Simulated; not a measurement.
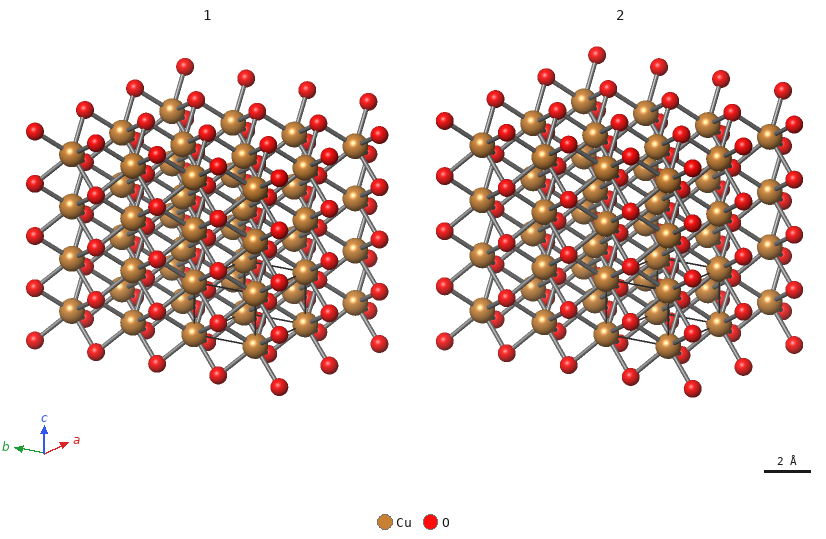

Two geometries of a crystal of CuO (built on the tungsten carbide type) (coarse preliminary run), drawn at one scale. One is the start of a relaxation, the other its converged end. Style: ball-and-stick. Shown: the cell of the calculation, repeated 2 × 3 × 3 with one cell outlined, from a free direction.

Level of theory: DFT r2SCAN, scalar-relativistic, plane waves, PAW. (plane-wave cutoff 500 eV; k-point mesh 6 × 6 × 6; occupations gaussian; smearing width 0.1 eV; collinear spin; cell and atoms relaxed; force threshold 0.04 eV/Å; at most 70 steps)

### Which of the two is the end point?

Structure 1 is the relaxed one. Case: tungsten carbide type (P-6m2, No. 187). No atom moves by more than 0.005 Å relative to the cell. The volume changes by −8.0 %, with a = b 2.891 → 2.850 Å (−1.4 %), c 2.820 → 2.672 Å (−5.2 %). Among the contacts that change: Cu–O 2.185 → 2.119 Å. Among the angles between lasting bonds that change: Cu–O–Cu 80.4° → 78.2°, O–Cu–O 80.4° → 78.2°. The space group stays P-6m2 (No. 187). Over 3 accepted moves (4 points after the start) the energy falls by 99.2 meV per cell of the calculation. All forces vanish by symmetry, so only the cell relaxes. Pressure: −14.00 GPa at the start and −0.12 GPa at the end. At 1 point the geometry stayed and the basis and grid were re-selected for the new cell (energy shift of 1.7 meV per cell of the calculation at most each time). The run took 30 s on 1 thread of Arm Neoverse V2, with other jobs on the host, peak memory 0.36 GiB.

Limits of the set-up: the k-point mesh may be coarse for a cell with partly filled bands.
